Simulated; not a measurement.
System LuP (space group F-43m, No. 216); source of the atomic positions: the geometry relaxed with DFT, LDA, plane waves, PAW; the starting structure was generated, so it need not be a known form of this composition.

```
CELL_PARAMETERS angstrom
6.02725 0.00000 0.00000
0.00000 6.02725 0.00000
0.00000 0.00000 6.02725
ATOMIC_POSITIONS crystal
Lu 0.00000 0.00000 0.00000
P 0.25000 0.25000 0.75000
Lu 0.00000 0.50000 0.50000
P 0.25000 0.75000 0.25000
Lu 0.50000 0.00000 0.50000
P 0.75000 0.25000 0.25000
Lu 0.50000 0.50000 0.00000
P 0.75000 0.75000 0.75000
```

Bonds are taken as Lu–P below 2.9 Å. The graph is simplified in the usual way: terminal and isolated atoms are pruned, two-connected atoms become edges.

What net does this leave?

The result is a uninodal 4-connected, three-periodic net: Lu and P are 4-connected nodes. It is the dia net, known from diamond, zinc blende and cristobalite. It is a single net, without interpenetration.

```csv
node,links,point symbol,coordination sequence
Lu and P,4,6^6,4 12 24 42 64 92
```

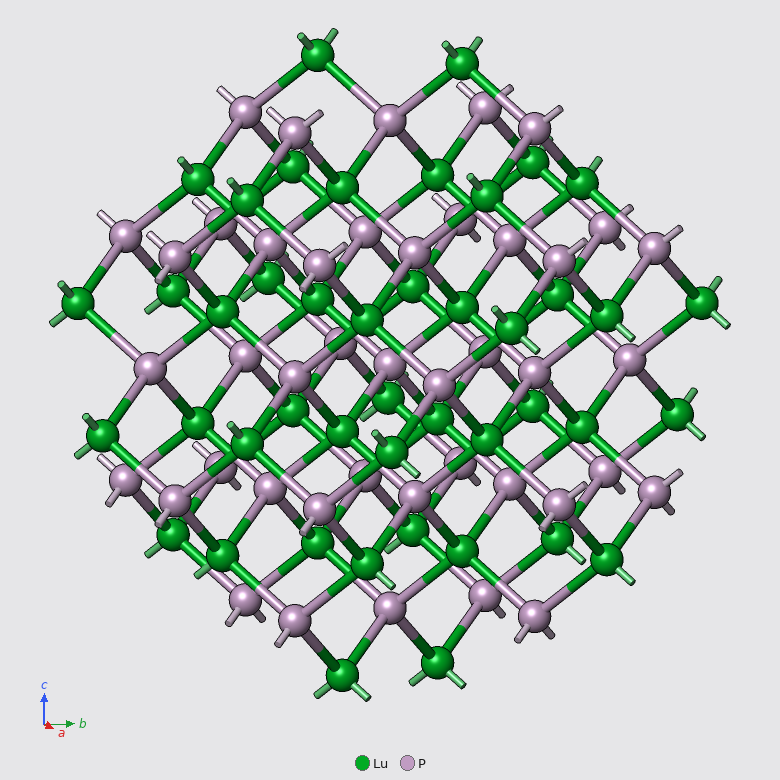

Nodes are coloured by element. Short stubs are edges that leave the cut-out.

The LDA relaxation behind this (2 atoms in its input) took 11 s of wall time on 2 threads (processor not recorded). Launch command: `dft run input.yaml --threads 2 --pin off --max-ram 2211MiB --backend cpu --events-out ev --progress --plain --runs-dir out`. The program was a development build.
